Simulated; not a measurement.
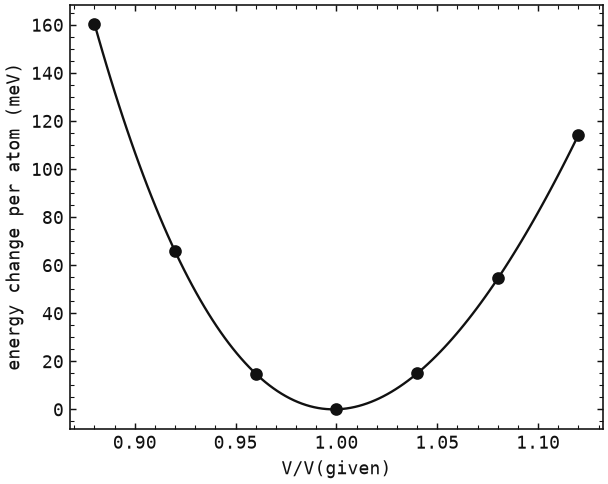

The plot gives the computed energy change per atom against V/V(given).

Computed with an electronic-structure code: plane-wave DFT, scalar-relativistic PAW made under PBE with cores redone for the functional, no dispersion; the given relaxed cell is scaled uniformly, energy at zero smearing counts from the unscaled cell, pressure at the given Fermi-Dirac smearing is positive in compression. Level: PBE, no spin polarisation.

Q: For which of these solids was it computed?
A. Yb, Im-3m (No. 229), 34.7 Å³/atom
B. W, Fd-3m (No. 227), 24.8 Å³/atom
C. Rb, P6_3/mmc (No. 194), 91.3 Å³/atom

A: B, W: energy change per atom from 0 meV to 160 meV, V0 24.76 Å³/atom, B0 120 GPa. The others give: Rb, energy change per atom from 0.00 meV to 14.35 meV, V0 91.45 Å³/atom, B0 2.77 GPa; Yb, energy change per atom from 0.00 meV to 35.29 meV, V0 34.47 Å³/atom, B0 20.5 GPa.

Run times: 21 timed runs behind this (PBE equation of state) needed 3.2 to 17 s of wall time each (median 4.7 s), on one thread of Intel Xeon Platinum 8259CL (Skylake/Cascade Lake). The hosts were shared, and the program was a development build.
